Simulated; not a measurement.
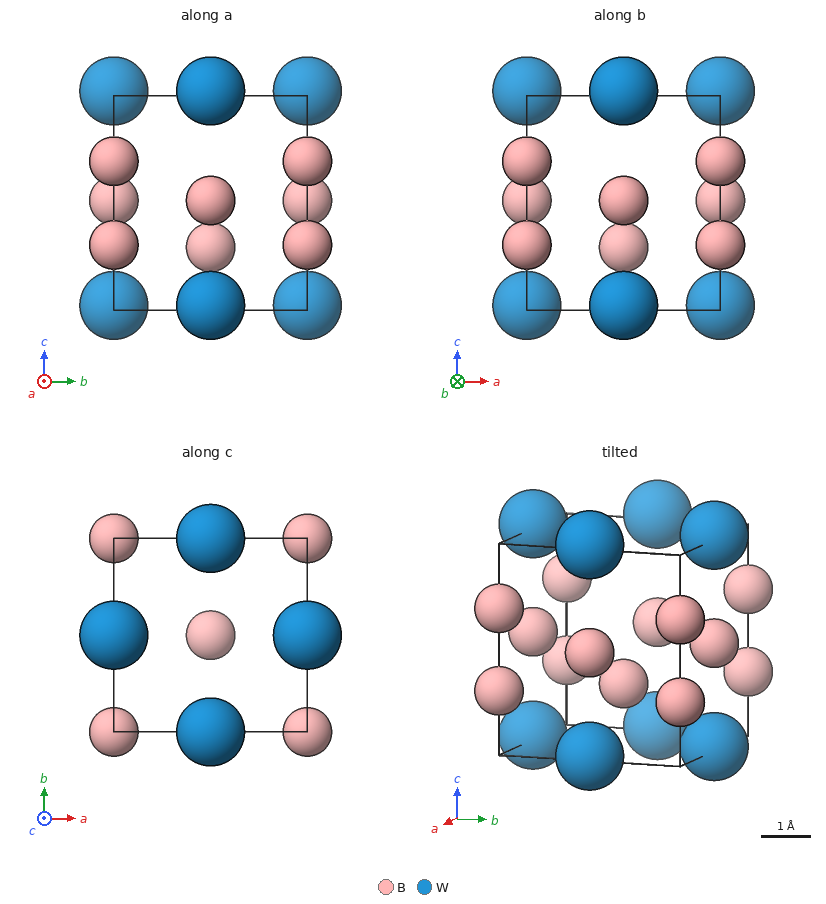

The crystal in a spheres-only representation, seen along the a axis, along the b axis, along the c axis and slightly off an axis. One conventional unit cell is framed, with atoms on its boundary repeated.

Lattice parameters: a = 3.9656 Å, b = 3.9656 Å, c = 4.3937 Å, α = 90.000°, β = 90.000°, γ = 90.000°.

Q: Record the structure as a CIF with its space group and independent sites, with free fractional coordinates to two decimals.

A:
```cif
data_structure
_symmetry_space_group_name_H-M 'P 4 m m'
_symmetry_Int_Tables_number 99
_cell_length_a 3.9656
_cell_length_b 3.9656
_cell_length_c 4.3937
_cell_angle_alpha 90.000
_cell_angle_beta 90.000
_cell_angle_gamma 90.000
_cell_volume 69.09
loop_
_atom_site_label
_atom_site_type_symbol
_atom_site_symmetry_multiplicity
_atom_site_Wyckoff_symbol
_atom_site_fract_x
_atom_site_fract_y
_atom_site_fract_z
_atom_site_occupancy
B1 B 2 c 0.50 0.00 0.51 1
B2 B 1 a 0.00 0.00 0.30 1
B3 B 1 b 0.50 0.50 0.29 1
B4 B 1 a 0.00 0.00 0.69 1
W1 W 2 c 0.50 0.00 0.02 1
```

The structure was taken from a random cell made by a generator, so it need not be a real form of the compound. The picture shows the end point of a geometry optimisation with DFT PBE, scalar-relativistic, plane waves, PAW.

Timing: a run of the PBE cell relaxation behind this (7 atoms in its input) took 73 s on one thread of Intel Xeon 6975P-C (Granite Rapids), with a peak memory of 0.52 GiB. Command: `dft run input.yaml --threads 1 --pin off --max-ram 2560MiB --backend cpu --events-out ev --progress --plain --runs-dir out`. The host was shared, so the time is rough. The program was a development build.
